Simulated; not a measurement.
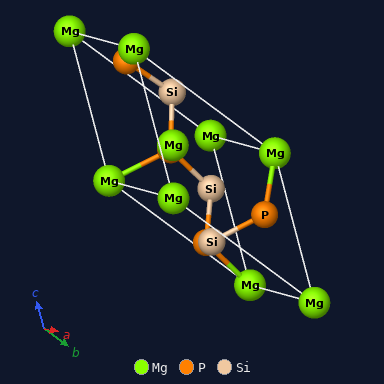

System: MgSiP₂, space group I-42d (No. 122) (cell built by us, not taken from a database). The picture shows the cell.

Starting cell:
```yaml
crystal:
  lattice:
    - [-2.85991, 2.85991, 5.10048]
    - [2.85991, -2.85991, 5.10048]
    - [2.85991, 2.85991, -5.10048]
  atoms:
    - { symbol: Mg, position: [0.00000, 0.00000, 0.00000] }
    - { symbol: P, position: [0.37500, 0.41769, 0.54269] }
    - { symbol: Mg, position: [0.75000, 0.25000, 0.50000] }
    - { symbol: P, position: [0.16769, 0.62500, 0.04269] }
    - { symbol: Si, position: [0.50000, 0.50000, 0.00000] }
    - { symbol: P, position: [0.87500, 0.83231, 0.45731] }
    - { symbol: Si, position: [0.25000, 0.75000, 0.50000] }
    - { symbol: P, position: [0.58231, 0.12500, 0.95731] }
```

Calculation: Born effective charges by linear response at the zone centre, in units of the proton charge, Cartesian axes of the given cell; DFT, r2SCAN, plane waves, PAW. Level: r2SCAN, no spin polarisation.

periodic directions 3; potentials PAW; wave cutoff 500 eV; k mesh 6×6×6.

What does the calculation give for the mean Born effective charge of each atom? The cases: Mg 1; P 1; Mg 2; P 2; Si 1; P 3; Si 2; P 4.

Si 1 and Si 2 share the largest size, 2.33 e, and the charges add up to 0.00 e. Mg 1 and Mg 2 are equally anisotropic; for Mg 1: its diagonal components run from 1.69 to 2.10 e. The Born charge xx, in e, is 2.096 for Mg 1, −2.058 for P 1, 2.096 for Mg 2, −2.287 for P 2, 2.248 for Si 1, −2.058 for P 3, 2.248 for Si 2 and −2.287 for P 4. The Born charge zz, in e, is 1.694 for Mg 1, −2.090 for P 1, 1.694 for Mg 2, −2.090 for P 2, 2.487 for Si 1, −2.090 for P 3, 2.487 for Si 2 and −2.090 for P 4.

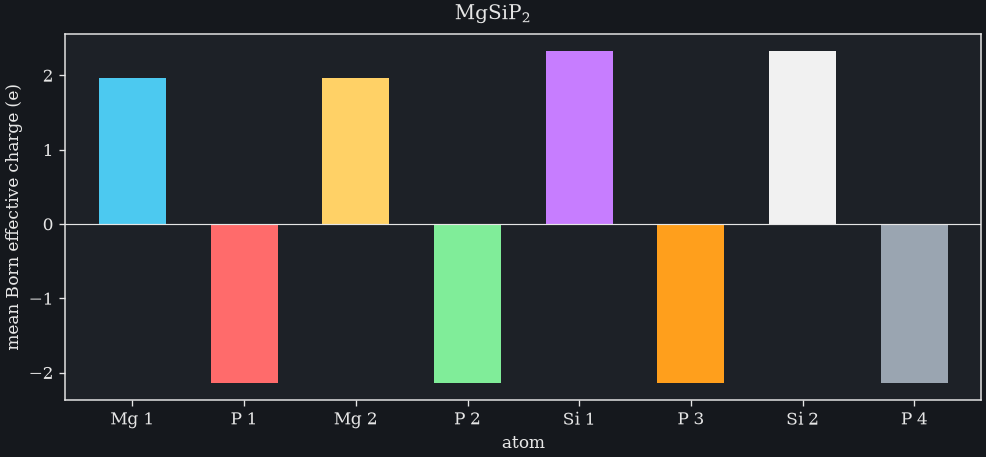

The run behind this (8 atoms in its input) needed 5.2 min on 2 threads of AMD EPYC 7R13 (Zen 3), with a peak memory of 4.5 GiB. Launch command: `dft run input.yaml --threads 2 --pin off --max-ram 20275MiB --backend cpu --events-out ev --progress --plain --runs-dir out`. The host was shared, and the program was a development build.
